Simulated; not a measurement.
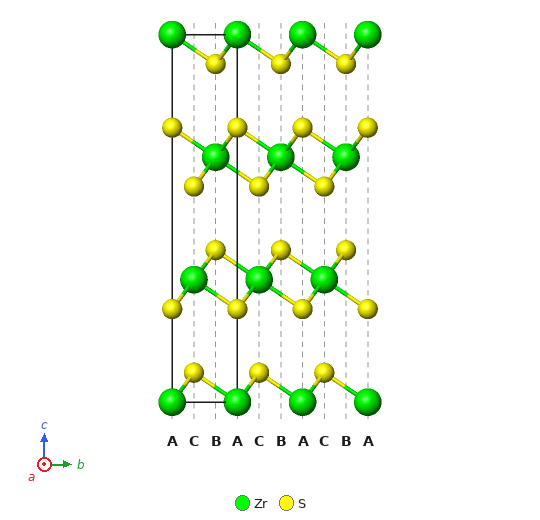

Projection along an edge of the hexagonal mesh, stacking direction c upwards. The dashed lines mark the three columns A (0, 0), B (1/3, 2/3) and C (2/3, 1/3). The sequence starts with the first layer at or above the cell's origin.

The compound is ZrS2, taken as the input geometry of an electronic-structure calculation (not necessarily at equilibrium); the starting structure was generated, so it need not be a known form of this composition.

Read off the stacking sequence over one period.

Answer. Zr(A) – S(C) – S(A) – Zr(C) – S(B) – S(C) – Zr(B) – S(A) – S(B) (nine layers in 17.97 Å).

How are the S layers alone stacked?

Answer. S layers alone: CABCAB, the cubic close-packed type.

Which positions between or in the S layers do the other atoms fill?

Answer. Zr: three octahedral sites (per hexagonal cell). Three of the six gaps between S layers are empty, 3.11 Å wide.

What short polytype symbol fits?

Answer. Polytype symbol 3R, the symbol of a layered MX2 polytype (number of slabs in the repeat and lattice).

Run time: the PBE single point behind this (3 atoms in its input) took 1.5 s on 4 threads (processor not recorded). The command was `dft run input.yaml --threads 4 --pin off --max-ram 3686MiB --backend cpu --events-out ev --progress --plain --runs-dir out`. The program was a development build.
